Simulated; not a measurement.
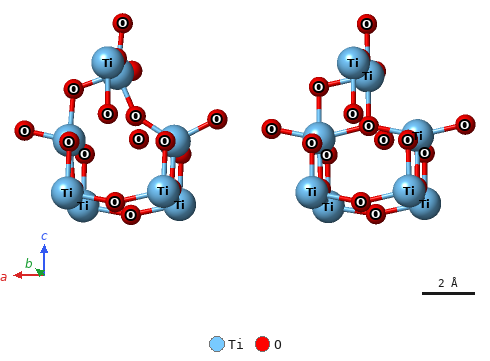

Two geometries of a defect cell of composition Ti₃₆O₇₁ (cell charge +2), drawn at one scale. One is the start of a relaxation, the other its converged end. The picture is a ball-and-stick view of the atoms within 4.2 Å of the atom that moves most (axes of the cell of the calculation (origin shifted)), seen from a free direction.

Method: DFT, PBEsol, PAW, plane waves. (plane-wave cutoff 420 eV; k-point mesh 1 × 1 × 1; mesh shifted by (0.25, 0.25, 0.25); no spin polarisation; atoms relaxed in a fixed cell; force threshold 0.03 eV/Å; at most 80 steps)

Q: Which geometry has the lower energy?

A: The left one is the relaxed one. The atom that moves furthest is an O atom (0.59 Å along [−1 0 1]). By element the largest moves are O 0.59 Å, Ti 0.27 Å. The lattice vectors keep their values. Among the contacts that change: O–Ti 1.993 → 2.744 Å, Ti–Ti 3.050 → 3.482 Å, O–Ti 2.014 → 1.855 Å, O–Ti 1.943 → 1.802 Å. Near contacts open, among them: O–Ti (1.99 → 2.74 Å). Bond angles that change, for instance: Ti–O–Ti 103.3° → 146.8°, O–Ti–O 156.1° → 120.3°, O–Ti–O 178.5° → 151.0°. After 6 geometry steps the energy has fallen by 4.137 eV per cell of the calculation. The largest force component goes from 5.5 to 0.0082 eV/Å. Cost: 12 s on 1 × NVIDIA GB300 Max-Q with 8 threads of Arm Neoverse-V2, peak memory 2.2 GiB.

Limits of the set-up: the cell is charged, on a uniform background, and energies carry no finite-size correction.
